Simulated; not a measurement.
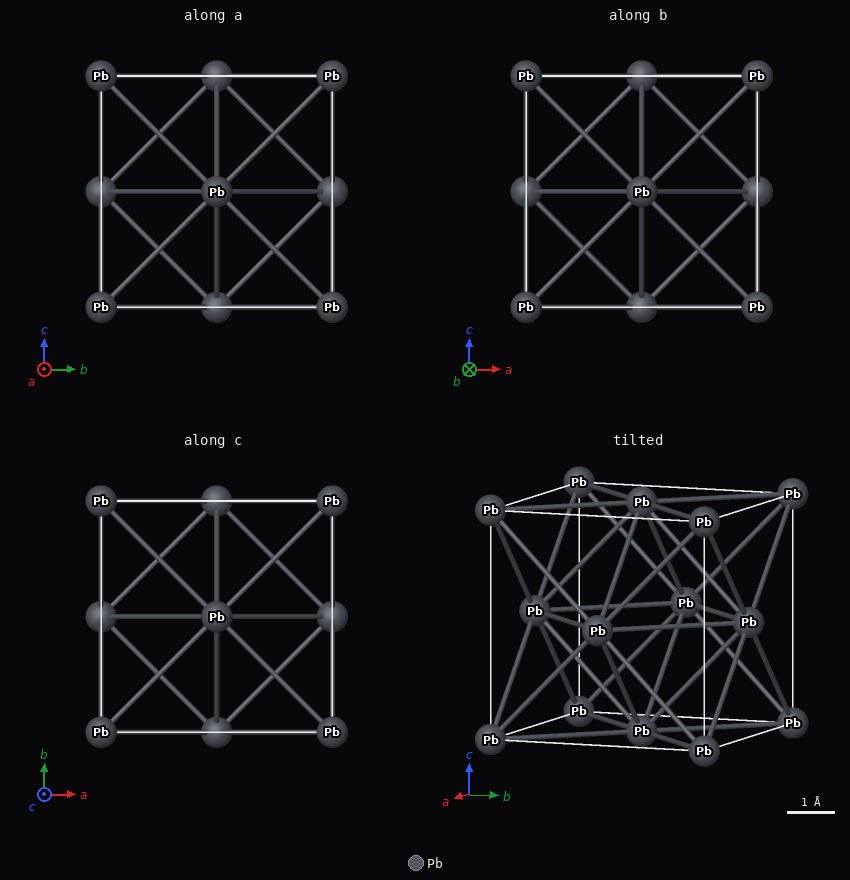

Crystal structure, ball-and-stick style, seen along the a axis, along the b axis, along the c axis and slightly off an axis. Thin lines show the conventional unit cell, with boundary atoms drawn in all their periodic places.

Lattice parameters: a = 4.928 Å, b = 4.928 Å, c = 4.928 Å, α = 90.00°, β = 90.00°, γ = 90.00°.

**Put the structure into a table of Wyckoff sites.**

Space group Fm-3m (No. 225).
| atom | site | x | y | z |
| --- | --- | --- | --- | --- |
| Pb | 4a | 0.0000 | 0.0000 | 0.0000 |

Starting structure: the standard structure of this element. The cell was then set to another volume. It went into a calculation with the program.

Cost: the LDA single point behind this took 0.73 s of wall time on 4 threads (processor not recorded). The program was a development build.
